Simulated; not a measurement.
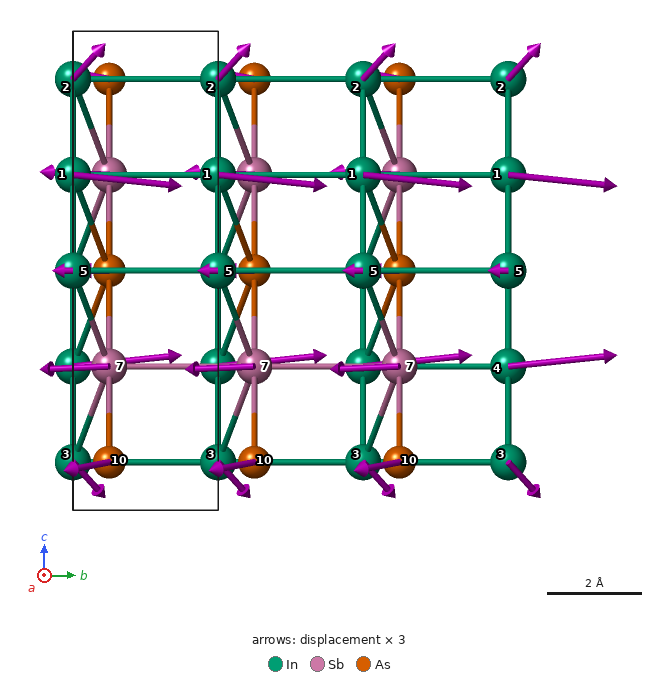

A relaxation of a crystal of In5Sb2As3 (a generated structure, set up in P2) (coarse preliminary run). The starting structure is drawn; purple arrows show the displacements (the part carried along by the change of the cell is left out), 3 times their true length.

The picture is a ball-and-stick view of the cell of the calculation, repeated 1 × 3 × 1 with one cell outlined, seen along the a axis.

Method: DFT PBE, scalar-relativistic, plane waves, PAW. (plane-wave cutoff 420 eV; k-point mesh 2 × 6 × 2; occupations gaussian; smearing width 0.1 eV; no spin polarisation; cell and atoms relaxed; force threshold 0.04 eV/Å; at most 70 steps)

What did the optimiser do to the structure, and how much energy did it gain?

The energy falls by 90.3 meV per atom in 11 accepted moves (14 points after the start). The largest force component goes from 0.48 to 0.037 eV/Å. Pressure: 1.20 GPa at the start and 0.04 GPa at the end. The line search rejected the trial steps at points 8, 10 of the run, counted from 0. At 1 point the geometry stayed and the basis and grid were re-selected for the new cell (energy shift of 0.3 meV per atom at most each time). The largest moves relative to the cell, 0.78 Å, are those of In atoms. By element the largest moves are In 0.78 Å, Sb 0.56 Å, As 0.45 Å. Cell: a 8.187 → 8.869 Å (+8.3 %), b 3.098 → 2.928 Å (−5.5 %), c 10.513 → 10.647 Å (+1.3 %), β 103.4° → 102.3°. Volume +4.2 %. Near-neighbour distances that change, for instance: As–Sb 2.949 → 3.515 Å, As–As 2.949 → 2.528 Å, In–Sb 2.942 → 3.258 Å, In–In 2.949 → 3.175 Å. Bond angles that change, for instance: In–In–In 180.0° → 146.0°, In–In–In 180.0° → 151.4°, In–In–As 105.3° → 82.8°. The space group stays P2 (No. 3). Cost: 4.5 min on 4 threads of Arm Neoverse N1 (shared host), peak memory 1.1 GiB.

Limits of the set-up: the k-point mesh may be coarse for a cell with partly filled bands.
